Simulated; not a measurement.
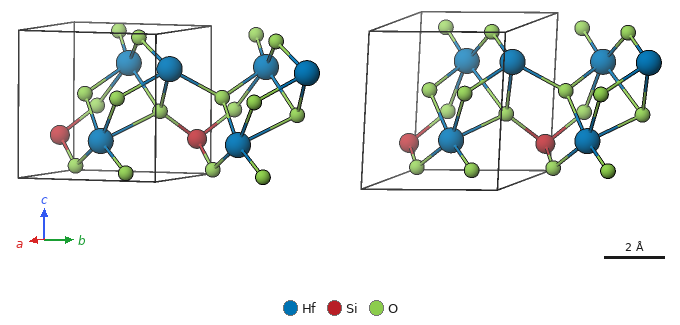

Two geometries of solid Hf3SiO8 (built on the monoclinic host type), drawn at one scale. One is the start of a relaxation, the other its converged end. A ball-and-stick model of the cell of the calculation, repeated 1 × 2 × 1 with one cell outlined, seen slightly off an axis.

Level of theory: DFT, r2SCAN, plane waves, PAW. Settings: plane-wave cutoff 500 eV; k-point mesh 6 × 6 × 4; occupations fermi dirac; smearing width 0.02 eV; no spin polarisation; cell and atoms relaxed; force threshold 0.005 eV/Å.

Q: Which of the two is the end point?

A: The left one is the relaxed one. An O atom moves most relative to the cell: 0.73 Å along [−2 2 1]. Largest moves by element: O 0.73 Å, Si 0.36 Å, Hf 0.29 Å. Cell: a 5.048 → 4.998 Å (−1.0 %), b 5.017 → 4.998 Å (−0.4 %), c 5.341 → 4.998 Å (−6.4 %), α 87.6° → 90.0°, β 98.3° → 90.0°, γ 87.3° → 90.0°. Volume −6.5 %. Near-neighbour distances that change, for instance: Hf–O 3.220 → 2.056 Å, Hf–O 3.301 → 2.375 Å, Hf–O 3.248 → 2.375 Å, O–Si 1.810 → 2.635 Å. New bonds form, among them: Hf–O (3.22 → 2.06 Å), Hf–O (3.25 → 2.37 Å), Hf–O (3.30 → 2.37 Å). Bonds break, among them: O–Si (1.81 → 2.63 Å). Bond angles that change, for instance: O–Si–O 143.0° → 109.5°, Hf–O–Si 144.2° → 120.8°, Hf–O–Hf 116.7° → 96.2°. The space group (tolerance 0.01 Å) goes from P1 (No. 1) to P-43m (No. 215). After 11 accepted moves (13 points after the start) the energy has fallen by 0.830 eV per cell of the calculation. The largest force component goes from 0.16 to 0.00096 eV/Å. Pressure: −6.07 GPa at the start and 0.04 GPa at the end. The line search rejected the trial step at point 9 of the run, counted from 0. At 1 point the geometry stayed and the basis and grid were re-selected for the new cell (energy shift of 6.2 meV per cell of the calculation at most each time). The run took 80 s on 1 × NVIDIA H100 80GB HBM3 with 2 threads of AMD EPYC 7R13 Processor (Zen 3) (shared host), peak memory 1.1 GiB.
